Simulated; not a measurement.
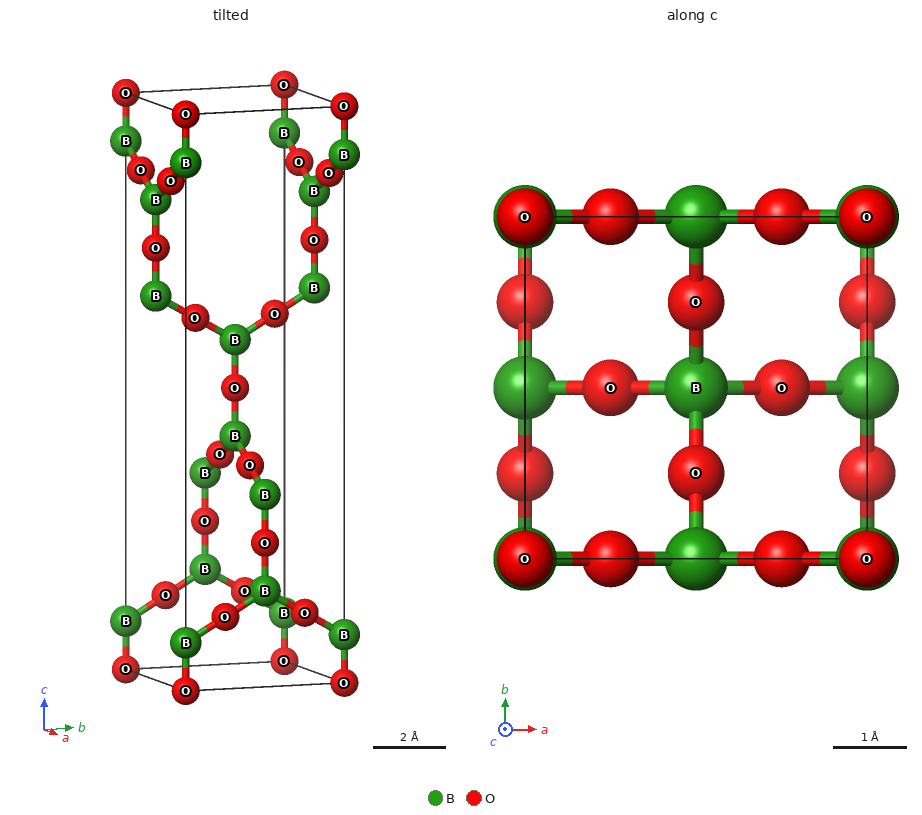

Structure drawing (ball-and-stick), viewed slightly off an axis and along the c axis. The outline marks the conventional unit cell. Cell: a = 4.73 Å, b = 4.73 Å, c = 16.23 Å, α = 90.00°, β = 90.00°, γ = 90.00°.

The structure comes from a structure type filled with these elements by a generator (whether the compound takes this form wasn't checked). Earlier steps of the study may have refined or changed the cell and positions. An electronic-structure calculation with the program was run on it.

Question: Explain the picture.

Answer: Formula: B2O3. It belongs to space group I4_1/amd (No. 141) and has a body-centred tetragonal lattice. In the cell are 8 B, 12 O, which makes 4 formula units. The B atoms are each bonded to three O in a trigonal planar arrangement at about 1.4 Å. The O atoms are each bonded to two B in a linear arrangement at about 1.4 Å. The bonds build a three-dimensional framework.

Method used: DFT r2SCAN, scalar-relativistic, plane waves, PAW. It ran with plane waves up to 500 eV, k-points about 0.23 Å⁻¹ apart, Gaussian smearing of 0.02 eV, no spin polarisation.

Question: Predict the gap.

Answer: An insulator at this level, with a gap of 5.42 eV, direct.

Question: What are the atomic charges by Bader's partition?

Answer: B +2.47 e; O -1.65 e.

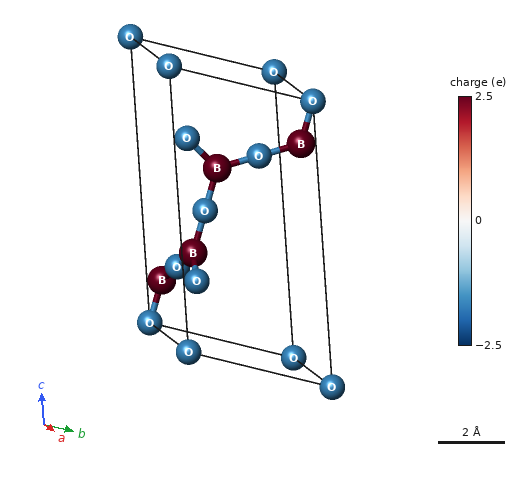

The atoms coloured by those charges. The run's cell of 10 atoms is drawn in a reduced setting, so axes and origin can differ from the first picture.

Question: Do the forces and the stress vanish for this geometry?

Answer: No. The largest force is 0.03 eV/Å. The pressure is -2.1 GPa, so the cell would contract. The stress isn't hydrostatic: its largest component is 3.1 GPa in size.

Timing: the r2SCAN single point behind this (10 atoms in its input) needed 5.4 min of wall time on one thread of Arm Neoverse V1, with a peak memory of 1.4 GiB. The command was `dft run input.yaml --threads 1 --pin off --max-ram 2560MiB --backend cpu --events-out ev --progress --plain --runs-dir out`. The host was shared, and the program was a development build.
